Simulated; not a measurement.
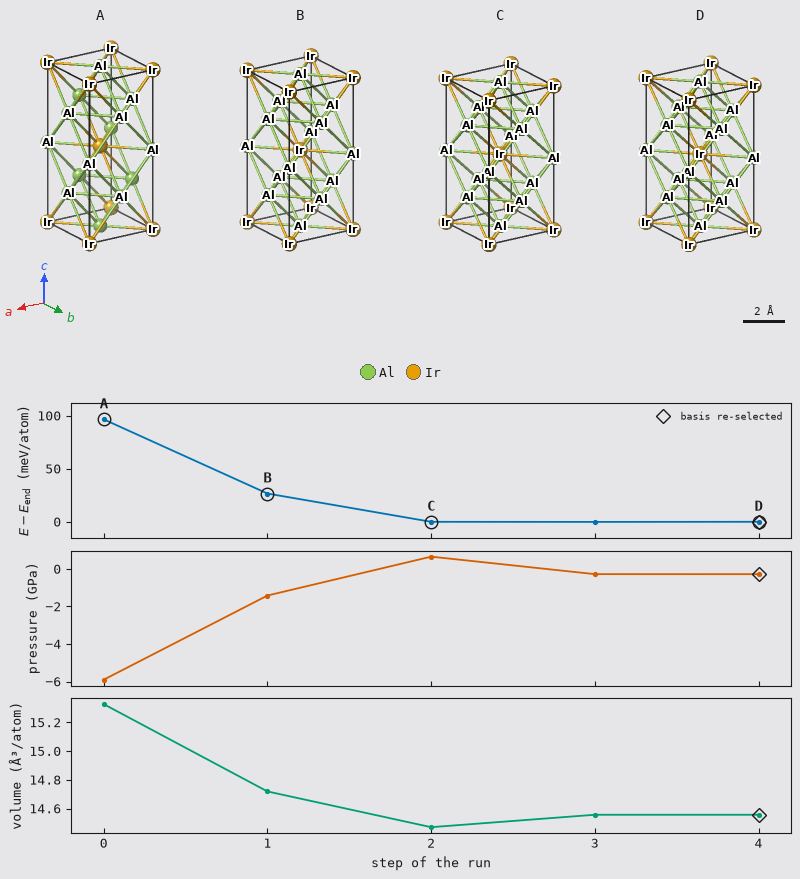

Frames of a relaxation of solid Al$_{3}$Ir (built on the TiAl3 (D0_22)_139 type) (coarse preliminary run), marked on the history of the run. Style: ball-and-stick. Shown: the conventional cell (2 times the calculation's cell), from a free direction. Lengths and directions refer to the drawn axes.

Case: TiAl3 (D0_22) type (I4/mmm, No. 139).

The calculation used DFT PBE, scalar-relativistic, plane waves, PAW.

Input
```yaml
crystal:
  lattice:
    - [-1.9002409486, 1.9002409486, 4.244694067]
    - [1.9002409486, -1.9002409486, 4.244694067]
    - [1.9002409486, 1.9002409486, -4.244694067]
  atoms:
    - { symbol: Al, position: [0.5, 0.5, 0.0] }
    - { symbol: Al, position: [0.25, 0.75, 0.5] }
    - { symbol: Al, position: [0.75, 0.25, 0.5] }
    - { symbol: Ir, position: [0.0, 0.0, 0.0] }
basis:
  ecutwfc: 420
kpoints:
  mp_grid: { grid: [6, 6, 6] }
hamiltonian:
  xc: pbe
scf:
  occupations: { method: gaussian, width: 0.1 }
  lower_state_search: "off"
output:
  forces: true
  stress: true
  eigenvalues: true
relax:
  adjacent_minimum: "off"
  f_tol: 0.04
  max_steps: 70
  cell: { stress_tol: 0.4 }
```

Run as
```bash
dft run input.yaml --threads 1 --pin off --max-ram 2560MiB --backend cpu --events-out ev --progress --plain --runs-dir out
```

Q: What happens along the run?

A: The atoms keep their places relative to the cell (all moves are under 0.005 Å). The drawn cell changes as follows: a = b 3.800 → 3.892 Å (+2.4 %), c 8.489 → 7.689 Å (−9.4 %); the volume changes by −5.0 %. Near-neighbour distances that change, for instance: Al1–Al2 2.849 → 2.735 Å, Al2–Ir4 2.849 → 2.735 Å, Al2–Al3 2.687 → 2.752 Å, Al1–Ir4 2.687 → 2.752 Å. The space group stays I4/mmm (No. 139). After 3 accepted moves (4 points after the start) the energy has fallen by 96.5 meV per atom. All forces vanish by symmetry, so only the cell relaxes. The pressure goes from −5.90 to −0.28 GPa. At 1 point the geometry stayed and the basis and grid were re-selected for the new cell (energy shift of 0.1 meV per atom at most each time). The run took 9.4 s on 1 thread of Intel(R) Xeon(R) Platinum 8488C (Sapphire Rapids) (shared host), peak memory 0.4 GiB. Energy changes below include the shifts from bases selected anew. From step 0 to 1: volume −4.0 %, energy −69.9 meV per atom. From step 1 to 2: volume −1.7 %, energy −26.6 meV per atom. From step 2 to 4: volume +0.6 %, energy +0.0 meV per atom.
